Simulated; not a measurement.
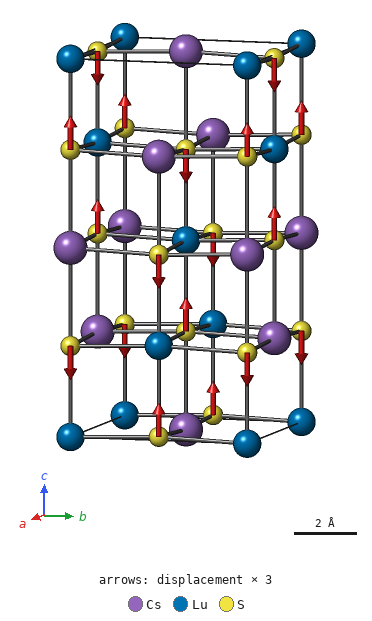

A relaxation of a crystal of CsLuS₂ (built on the MgZrN2-141 type type). The starting structure is drawn; red arrows show the displacements (the part carried along by the change of the cell is left out), 3 times their true length.

Style: ball-and-stick. Shown: the conventional cell (2 times the calculation's cell), slightly off an axis. Lengths and directions refer to the drawn axes.

Computed with an electronic-structure code, DFT, PBEsol, plane waves, PAW.

Input file:
```yaml
crystal:
  lattice:
    - [-2.99391702, 2.99391702, 6.17189112]
    - [2.99391702, -2.99391702, 6.17189112]
    - [2.99391702, 2.99391702, -6.17189112]
  atoms:
    - { symbol: Cs, position: [0.5, 0.5, 0.0] }
    - { symbol: Cs, position: [0.25, 0.75, 0.5] }
    - { symbol: Lu, position: [0.75, 0.25, 0.5] }
    - { symbol: Lu, position: [0.0, 0.0, 0.0] }
    - { symbol: S, position: [0.50941828, 0.00941828, 0.5] }
    - { symbol: S, position: [0.24058172, 0.24058172, 0.0] }
    - { symbol: S, position: [0.99058172, 0.49058172, 0.5] }
    - { symbol: S, position: [0.75941828, 0.75941828, 0.0] }
kpoints:
  mp_grid: { grid: [6, 6, 6] }
hamiltonian:
  xc: pbesol
scf:
  occupations: { method: fermi_dirac, width: 0.03 }
relax:
  f_tol: 0.01
  cell: {}
  max_steps: 120
output:
  write_density: true
  write_potential: true
  elf: true
  volumetric_format: npy
```

Launched with:
```bash
dft run input.yaml --threads 4 --pin off --max-ram 4608MiB --backend cpu --events-out ev --progress --plain --runs-dir out
```

> Describe the change and its energy.

The energy falls by 234 meV per atom in 5 accepted moves (6 points after the start). Largest force component: 1.9 eV/Å at the start, 0.0042 eV/Å at the end. The pressure goes from −0.65 to 0.04 GPa. At 1 point the geometry stayed and the basis and grid were re-selected for the new cell (energy shift of 0.1 meV per atom at most each time). The largest moves relative to the cell, 0.37 Å, are those of S5, S6, S7 and S8. S8 goes along +c. Lu and Cs stay in place. The drawn cell changes as follows: a = b 5.988 → 6.089 Å (+1.7 %), c 12.344 → 12.206 Å (−1.1 %); the volume changes by +2.2 %. Among the contacts that change: Lu3–S5 2.970 → 2.562 Å, Cs1–S6 3.202 → 3.541 Å, Cs1–S5 2.996 → 3.083 Å, Lu3–S6 2.996 → 3.083 Å. Bond angles that change, for instance: S5–Lu4–S5 175.6° → 161.7°, Lu4–S5–Lu4 175.6° → 161.7°, S5–Cs1–S5 175.6° → 161.7°. The space group stays I4_1/amd (No. 141).

Time and hardware: the PBEsol relaxation behind this (8 atoms in its input) needed 71 s (wall time) on 4 threads of Arm Neoverse V1, with a peak memory of 0.88 GiB. The host was shared, so the time is rough. The program was a development build.
